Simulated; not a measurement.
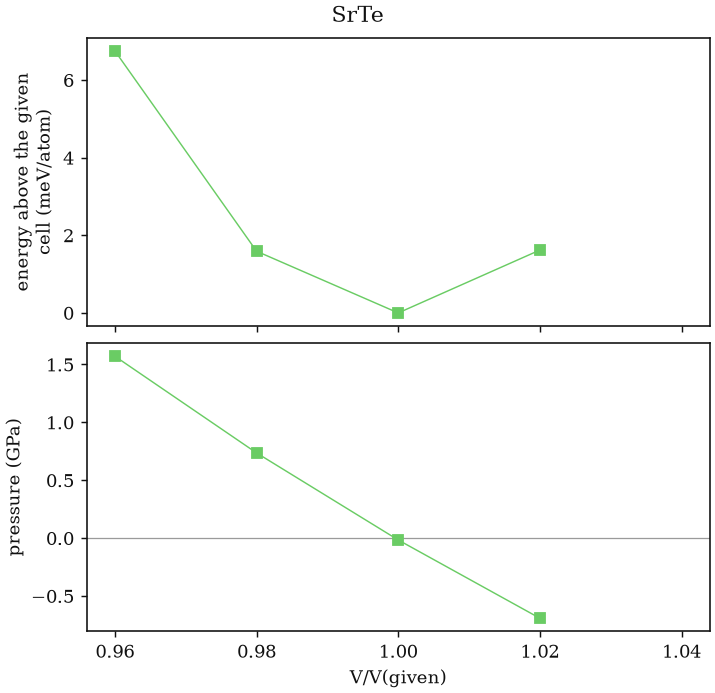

Plotted: energy above the given cell and pressure against V/V(given) for SrTe, space group Fm-3m (No. 225) (cell built by us, not taken from a database).

Cell as given: a = 4.672 Å, b = 4.672 Å, c = 4.672 Å, α = 60.00°, β = 60.00°, γ = 60.00°; 2 atoms.

Method: plane-wave density functional theory, PAW datasets, Gaussian smearing 0.05 eV: equation of state, the given cell scaled in volume with shape and atoms relaxed at each volume (as far as symmetry leaves them free); third-order Birch-Murnaghan fit. Level: PBEsol, no spin polarisation.

```json
{"setting": "PAW set", "value": "soft_2"}
{"setting": "wave cutoff", "value": "420 eV"}
{"setting": "k mesh", "value": "8×8×8"}
```

V(given) is 36.06 Å³/atom.

The point at V/V(given) 1.04 is left out of the plot. What does the calculation give there?

```csv
V/V(given),energy above the given cell (meV/atom),pressure (GPa)
1.04,6.13,-1.301
```

Timing: 5 of the runs behind this (PBEsol single point; inputs of 2 atoms) took 1.2 to 5 s of wall time each (median 1.2 s), on 4 threads (processor not recorded). The program was a development build.
